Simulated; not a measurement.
Run report: BaIrO₃, single-point calculation (part 1 of 2)

The run: single-point calculation of BaIrO₃ (Pm-3m, 5 atoms in the cell). Method and program: DFT LDA+U, scalar-relativistic, plane waves, PAW, Ueff = 3 eV on Ir atom 2 d, spin-polarised.

The structure was built on a prototype by a generator; it need not be a known phase. It belongs to a series of runs on one base structure; here: random orbitals: harmonics, high filling. Figures and captions count atoms from 1; the log counts them from 0 in places.

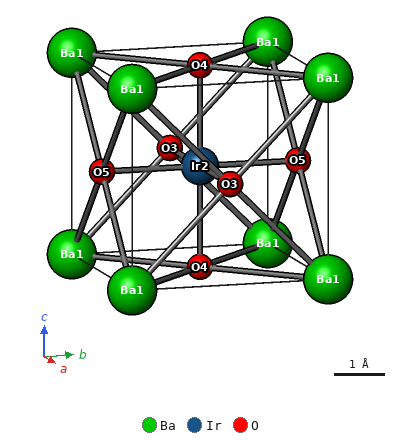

Figure 1. The structure as given in the input (ball-and-stick view of the cell of the calculation, seen slightly off an axis; atoms are numbered from 1 in the order of the input).

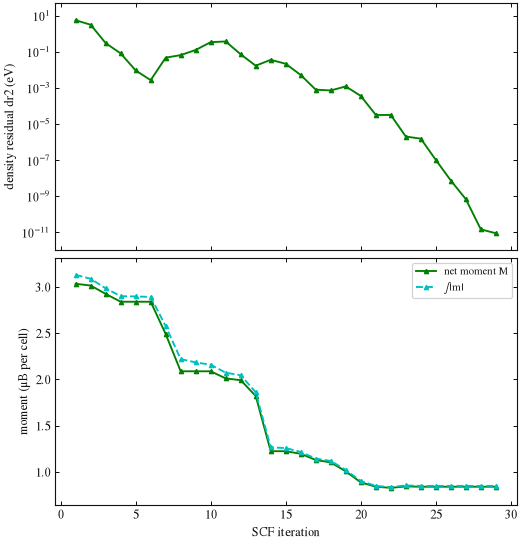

Figure 2. Convergence of the self-consistent field: density residual dr2 and magnetic moment against the SCF iteration. The residual falls unevenly and jumps up by a factor of two or more 3 times on the way down. The net moment goes from 3.0 to 0.8 μB per cell.

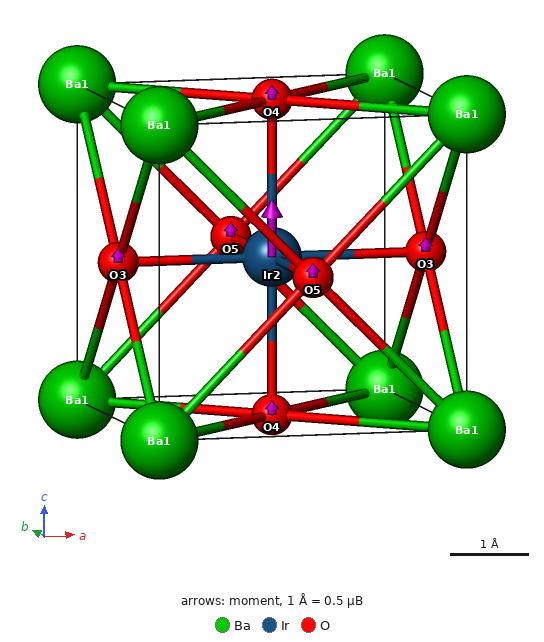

Figure 3. Magnetic moments of the sites as pink arrows (ball-and-stick view of the cell of the calculation, seen slightly off an axis; atoms are numbered from 1 in the order of the input); small moments hardly show. The run is collinear, so the axis drawn is arbitrary. Site moments: Ir2 (0.38 μB); all 3 O atoms (0.09 μB). They are counted near the atoms and needn't add up to the moment of the cell.

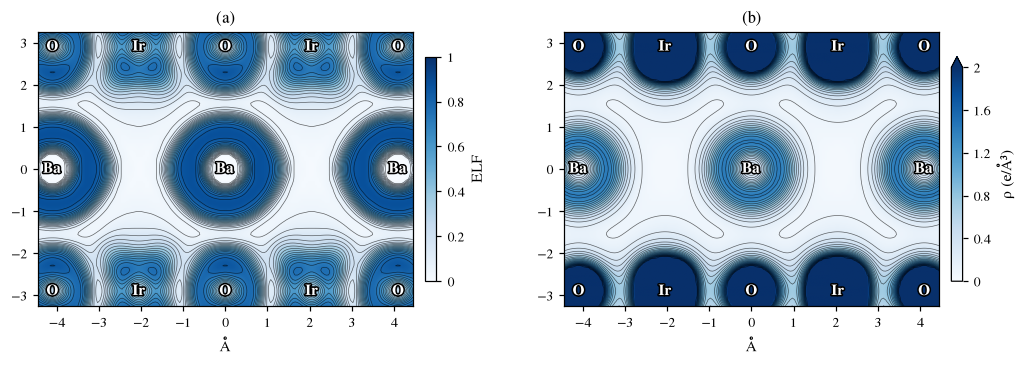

Figure 4. (a) ELF; (b) valence electron density on the (101) plane of the conventional cell. Atoms in the plane: Ba, Ir and O. Ir–O (2.05 Å): the density is about 0.74 e/Å³ at the midpoint; the ELF is about 0.15 at the midpoint; no shared pair; the contact is polar. Ba–O (2.90 Å): ρ at the midpoint is about 0.17 e/Å³; the ELF is about 0.10 at the midpoint (no shared pair; the contact is polar). Away from the nuclei the density in this plane falls to 0.03 e/Å³ at its lowest. The strong features right at Ba and Ir lie inside the PAW spheres (semicore, d or f shells) and say nothing about bonding. Core electrons are frozen (PAW), so the fields are smoothed inside the atomic spheres.

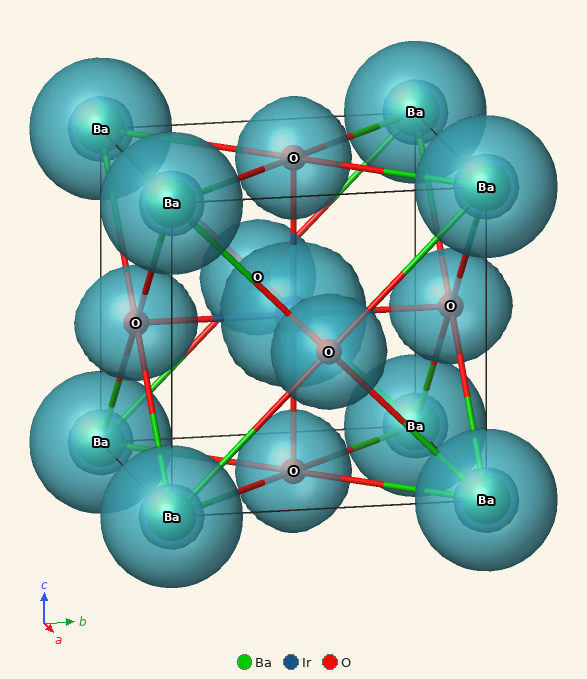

Figure 5. Isosurface of the valence charge density (pseudo) at 1 e/Å³ (cyan), seen slightly off an axis. Sticks mark near contacts. The outline is the cell set on symmetry axes. At this value the density breaks into separate islands; it holds about 65 % of the electrons treated as valence (semicore included). It is pinched off along the Ir–O (2.05 Å) and Ba–O (2.90 Å) contacts. On the grid the lowest density along these lines, outside the cores, is 0.73 e/Å³ (Ir–O, 2.05 Å) and 0.15 e/Å³ (Ba–O, 2.90 Å).

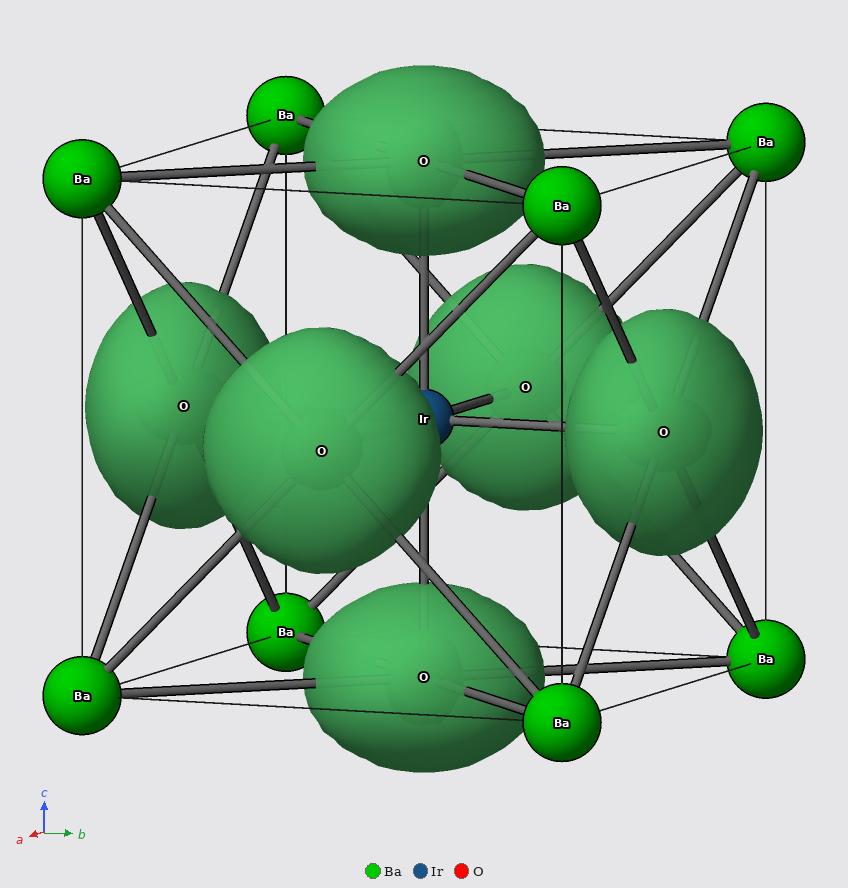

Figure 6. Isosurface of the electron localisation function at 0.65 (green), seen slightly off an axis. Core shells and regions of very low density are left out. Sticks mark near contacts. The outline is the cell set on symmetry axes. Along the contacts the grid gives the following. Ir–O (2.05 Å): the ELF is about 0.15 at the midpoint; no shared pair; the contact is polar. Ba–O (2.90 Å): the ELF is about 0.10 at the midpoint; a polar contact without a shared pair, in a metal.

The input and output of the run follow.

### Input
```yaml
crystal:
  lattice:
    - [4.10090204, 0.0, 0.0]
    - [0.0, 4.10090204, 0.0]
    - [0.0, 0.0, 4.10090204]
  atoms:
    - { symbol: Ba, position: [0.0, 0.0, 0.0] }
    - { symbol: Ir, position: [0.5, 0.5, 0.5], spin: 5.0 }
    - { symbol: O, position: [0.0, 0.5, 0.5] }
    - { symbol: O, position: [0.5, 0.5, 0.0] }
    - { symbol: O, position: [0.5, 0.0, 0.5] }
basis:
  ecutwfc: 420
  ecutrho_ratio: 4
kpoints:
  mp_grid: { grid: [5, 5, 5] }
hamiltonian:
  xc: lda
  hubbard:
    sites:
      - { site: 1, l: d, u_eff: 3.0, starting_ns: [{ spin: up, occupation_matrix: s1up }, { spin: down, occupation_matrix: s1down }] }
    occupation_matrices:
      s1up:
        matrix:
          - [0.97, 0.0, 0.0, 0.0, 0.0]
          - [0.0, 0.97, 0.0, 0.0, 0.0]
          - [0.0, 0.0, 0.97, 0.0, 0.0]
          - [0.0, 0.0, 0.0, 0.97, 0.0]
          - [0.0, 0.0, 0.0, 0.0, 0.97]
      s1down:
        matrix:
          - [0.02, 0.0, 0.0, 0.0, 0.0]
          - [0.0, 0.02, 0.0, 0.0, 0.0]
          - [0.0, 0.0, 0.02, 0.0, 0.0]
          - [0.0, 0.0, 0.0, 0.02, 0.0]
          - [0.0, 0.0, 0.0, 0.0, 0.02]
    ns_hold: { iters: 5 }
scf:
  occupations: { method: gaussian, width: 0.05 }
  lower_state_search: "off"
  max_iter: 150
output:
  forces: true
  stress: true
  eigenvalues: true
  populations: true
  hubbard: { sites: [{ site: 1, l: d }] }
  write_density: true
  write_potential: true
  elf: true
  volumetric_format: npy
magnetization:
  spin_polarized: true
```

Run as:
```bash
dft run input.yaml --threads 4 --pin off --max-ram 6144MiB --backend cpu --events-out ev --progress --plain --runs-dir out
```

### Log
```
Ba: projections on atomic orbitals take those of the free atom [Kr 4d10] 5s2 5p6 6s2, of charge +0.00 (hamiltonian.pseudopotentials.projection_atoms); the dataset's partial waves leave at most 9.7e-6 of an orbital's norm unspanned inside its sphere
Ir: projections on atomic orbitals take those of the free atom [Kr 4d10 4f14] 5s2 5p6 5d7 6s2, of charge +0.00 (hamiltonian.pseudopotentials.projection_atoms); the dataset's partial waves leave at most 8.4e-5 of an orbital's norm unspanned inside its sphere
O: projections on atomic orbitals take those of the free atom [He] 2s2 2p4, of charge +0.00 (hamiltonian.pseudopotentials.projection_atoms); the dataset's partial waves leave at most 1.9e-8 of an orbital's norm unspanned inside its sphere
Engine: dft, x86_64-unknown-linux-gnu
Pseudopotentials: kind: paw
Pseudopotential: Ba, paw, valence charge 10, recommended cutoff 420 eV (normal), Ba.paw
Pseudopotential: Ir, paw, valence charge 17, recommended cutoff 420 eV (normal), Ir.paw
Pseudopotential: O, paw, valence charge 6, recommended cutoff 420 eV (normal), O.paw
Functional definition: SPW92
  exchange = slater_x
  correlation = pw_c
Crystal: 5 atoms, lattice volume = 68.966 Å³
Basis set: ecut = 420 eV, 1357 PW (Γ)
Bands: 30, of which v1, the nominal top of the filled ones, is band 23 counted from 1 (22 counted from 0)
Symmetry: 48 space group operations
Space group: Pm-3m (ITA 221), of the structure as read, at distance tolerance 4.1e-5 Å
Magnetic group: BNS 221.92 (UNI 1594), of the structure as read, at distance tolerance 4.1e-5 Å
k-points: 10 of 125
Non-local potential: Ba, projectors of the file, l = 0: 3, l = 1: 2, l = 2: 2, l = 3: 2
Non-local potential: Ir, projectors of the file, l = 0: 3, l = 1: 2, l = 2: 2, l = 3: 1
Non-local potential: O, projectors of the file, l = 0: 2, l = 1: 2, l = 2: 1
PAW form: soft (Blöchl's): semilocal exchange-correlation on the pseudo side does not see the compensation charge
PAW frozen core: Ba, regenerated for the run's functional, and the local potential with it (the file was generated under x = pbe(κ = 0.804, μ = 0.2195149727645171), c = pbe(β = 0.06672455060314922))
PAW frozen core: Ir, regenerated for the run's functional, and the local potential with it (the file was generated under x = pbe(κ = 0.804, μ = 0.2195149727645171), c = pbe(β = 0.06672455060314922))
PAW frozen core: O, regenerated for the run's functional, and the local potential with it (the file was generated under x = pbe(κ = 0.804, μ = 0.2195149727645171), c = pbe(β = 0.06672455060314922))
PAW one-centre angular grid: Ba, 194 points (default); XC on 64 Gauss nodes
PAW one-centre angular grid: Ir, 590 points (default); XC on 64 Gauss nodes
PAW one-centre angular grid: O, 110 points (default); XC on 64 Gauss nodes
Initial density: superposition of atomic densities (chi_scale 0.1, normalization cell, long waves kept (reshape's long-wave potential 0.00 eV rms))
Starting moments: Σ|m| = 5 μB on 1 of 5 sites
Initial wavefunctions: pseudopotential atomic-orbital guess
Functional: x = slater, c = lda
```

Timing: the run behind this (5 atoms in its input) took 2.8 s on 4 threads of AMD EPYC 7B13 (Zen 3), with a peak memory of 0.46 GiB. The host was shared, and the program was a development build.
